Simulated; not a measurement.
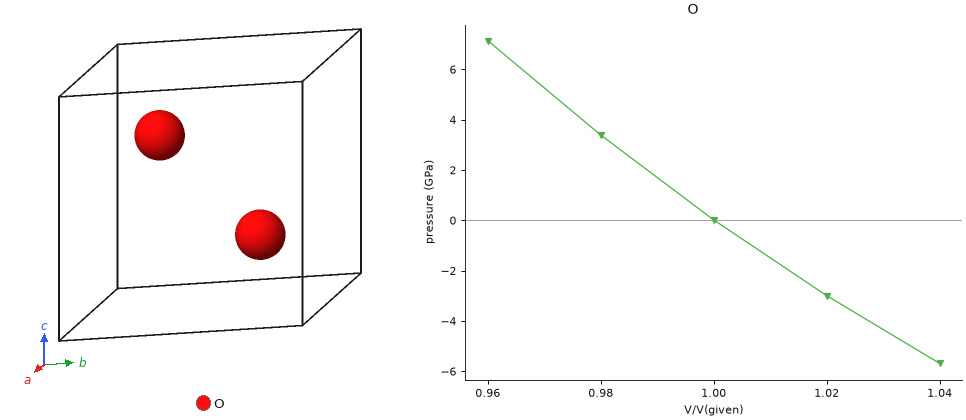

The plot gives the computed pressure against V/V(given) for O, space group P6_3/mmc (No. 194). The conventional cell is drawn beside the plot.

Starting cell:
```
O
1.0
     2.67595    0.00000    0.00000
    -1.33797    2.31744    0.00000
     0.00000    0.00000    2.62922
O
2
Direct
  0.33333 0.66667 0.25000
  0.66667 0.33333 0.75000
```

How it was computed, with an electronic-structure code: periodic Kohn-Sham DFT of a crystal at fixed atoms, scaled to the stated factor times the given cell; pressure positive in compression. Level: PBE.

```csv
setting,value
method,frozen-core PAW
relativity,scalar
k mesh,15×15×8
occupations,Fermi–Dirac
smearing width,0.08 eV
wave cutoff,420 eV
PAW set,soft_2
```

V(given) is 8.15 Å³/atom.

From this curve and the settings, what does the calculation give for the largest field gradient Vzz at the same points?

The largest field gradient Vzz falls from 5.596 1e21 V/m² at V/V(given) 0.96 to 5.482 1e21 V/m² at 1.04.

| V/V(given) | largest field gradient Vzz (1e21 V/m²) |
| --- | --- |
| 0.96 | 5.596 |
| 0.98 | 5.564 |
| 1.00 | 5.534 |
| 1.02 | 5.509 |
| 1.04 | 5.482 |

Note: a lower magnetic state may exist; no gap: field gradients move with the k mesh; the atomic fractions, and in a volume scan the shape, are frozen while scaling, which makes layered, chain and framework solids too stiff.

Time and hardware: 5 timed runs behind this (inputs of 2 atoms) needed 1.4 to 8.1 s of wall time each (median 1.4 s), on one thread (processor not recorded). The program was a development build.
